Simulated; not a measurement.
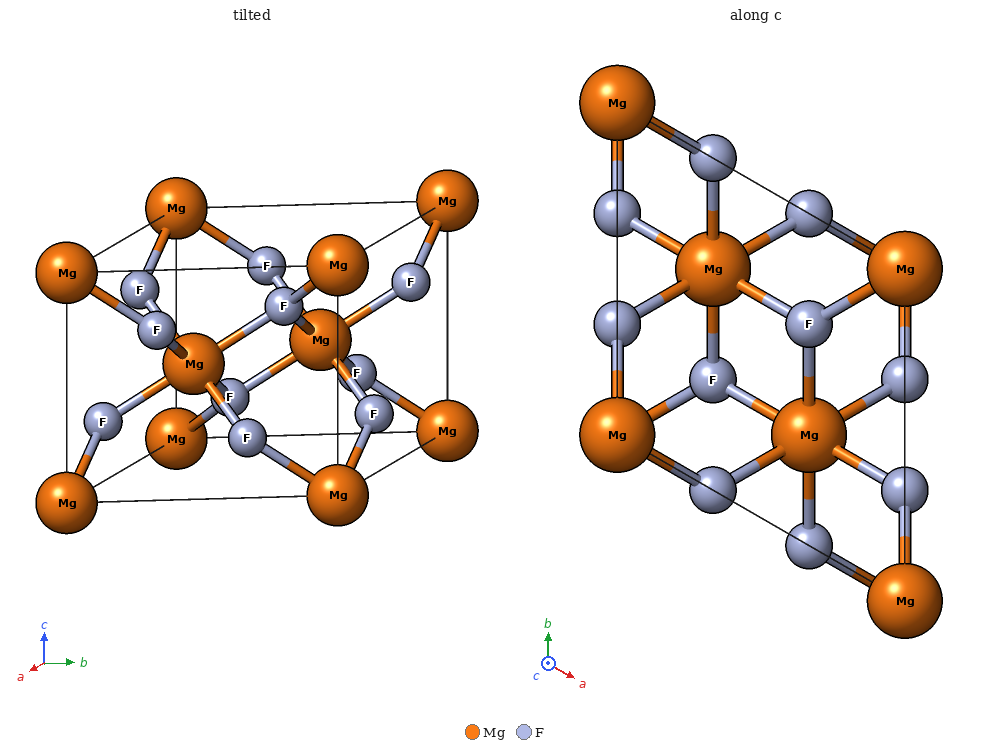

A ball-and-stick rendering, viewed slightly off an axis and along the c axis. One conventional unit cell is framed, with atoms on its boundary repeated. Cell: a = 5.11 Å, b = 5.11 Å, c = 4.46 Å, α = 90.00°, β = 90.00°, γ = 120.00°.

The structure was taken from a structure type filled with these elements by a generator (whether the compound takes this form wasn't checked). Earlier steps of the study may have refined or changed the cell and positions. It went into a calculation with the program.

Describe the arrangement of the atoms.

Answer. The solid is MgF$_{2}$. The lattice is primitive hexagonal and the space group P-31m (No. 162). It has 9 atoms to the cell (3 Mg, 6 F). Mg sits among six F in an octahedral arrangement at about 2.0 Å. Every F atom has three Mg at about 2.0 Å as neighbours. The bonds build a three-dimensional framework.

Calculation details: unnamed code, DFT PBE, scalar-relativistic, plane waves, PAW; 420 eV cutoff, a 6×6×6 k-point grid, Gaussian smearing of 0.02 eV, no spin polarisation.

What is the band gap, if any?

Answer. An insulator at this level, with a gap of 6.83 eV, direct.

What charge does Bader's analysis assign to each element?

Answer. Mg +1.78 e; F -0.89 e.

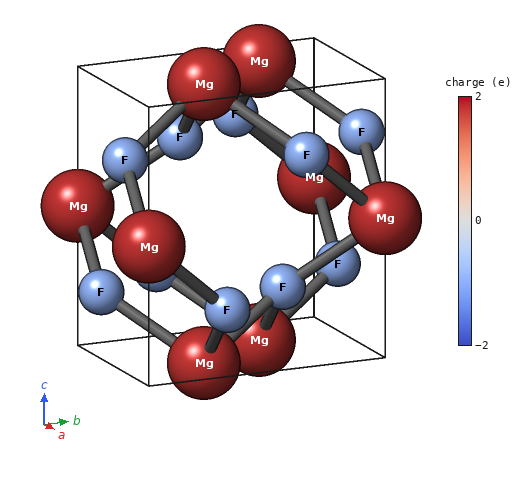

The atoms coloured by those charges. The run's cell of 9 atoms is drawn, so axes and origin can differ from the first picture.

Is the structure relaxed at this level of theory?

Answer. Yes. All forces vanish to within 0.01 eV/Å. The pressure is 0.0 GPa, close to zero.

Timing: the PBE single point behind this (9 atoms in its input) took 21 s of wall time on 4 threads of Arm Neoverse V2, with a peak memory of 0.69 GiB. Command: `dft run input.yaml --threads 4 --pin off --max-ram 8192MiB --backend cpu --events-out ev --progress --plain --runs-dir out`. The host was shared, so the time is rough. The program was a development build.
